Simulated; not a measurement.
The calculation's input:

```
crystal:
  lattice:
    - [0.0, 3.5072874153, 3.5072874153]
    - [3.5072874153, 0.0, 3.5072874153]
    - [3.5072874153, 3.5072874153, 0.0]
  atoms:
    - { symbol: K, position: [0.0, 0.0, 0.0] }
    - { symbol: Br, position: [0.25, 0.25, 0.25] }
kpoints:
  mp_grid: { grid: [6, 6, 6] }
hamiltonian:
  xc: pbesol
scf:
  occupations: { method: fermi_dirac, width: 0.03 }
relax:
  f_tol: 0.01
  cell: {}
  max_steps: 120
output:
  write_density: true
  write_potential: true
  elf: true
  volumetric_format: npy
```

Launched as:

```sh
dft run input.yaml --threads 2 --pin off --max-ram 2211MiB --backend cpu --events-out ev --progress --plain --runs-dir out
```

Below, planes, directions and counts refer to the conventional cell (a = 7.31 Å, b = 7.31 Å, c = 7.31 Å, α = 90.00°, β = 90.00°, γ = 90.00°).

The fields are those of the run's last geometry, not of the input's.

Space group F-43m; started from the zincblende prototype, which need not be the ambient phase.

Level of theory: DFT, PBEsol, plane waves, PAW.

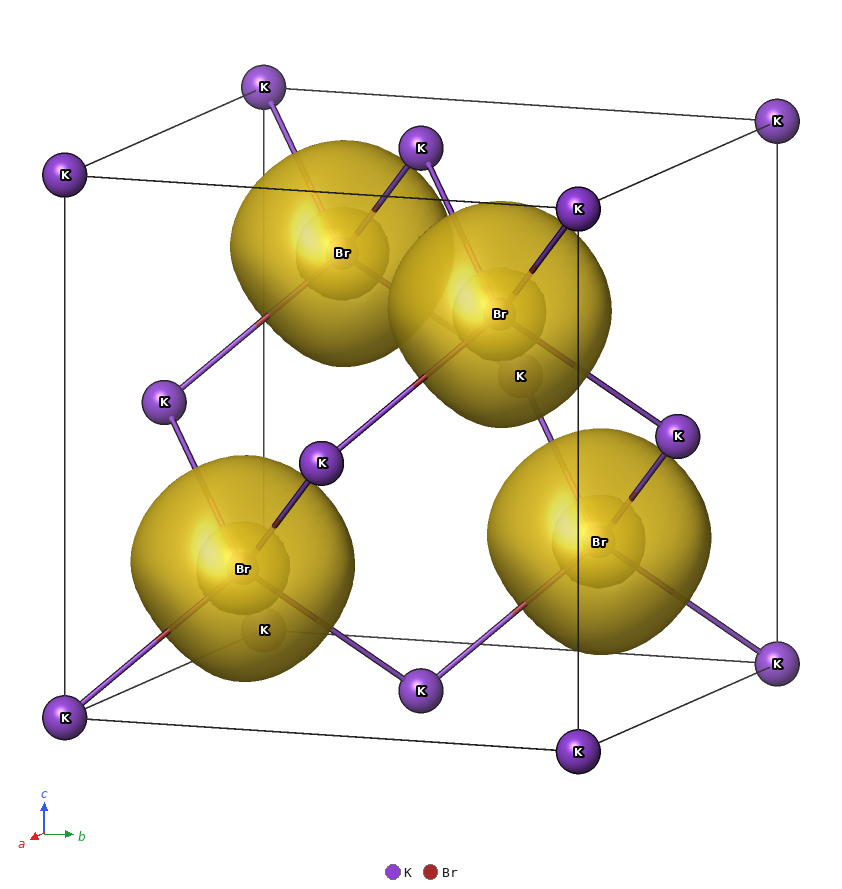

KBr. Isosurface of the ELF at 0.7 (yellow), seen slightly off an axis. Core shells and regions of very low density are left out. Sticks mark near contacts.

In a PAW calculation such maps are meaningful between the atoms, not at the nuclei.

> Describe the localisation domains.

The ELF exceeds this value in four regions wrapped around Br (the valence shell of each), counted in one cell of 8 atoms. Any copies at cell faces, edges or corners count once.

Values along some short contacts:
K–Br (3.17 Å): the ELF is about 0.15 at the midpoint: a largely ionic contact.

> Metal or insulator at this level of theory?

It is gapped, with a Kohn–Sham gap of 4.3 eV on the k-point mesh (the band edges may lie off the mesh, which would make the gap smaller).

The PBEsol relaxation behind this (2 atoms in its input) took 5.2 s on 2 threads of Arm Neoverse V1, with a peak memory of 0.34 GiB. The host was shared, so the time is rough. The program was a development build.
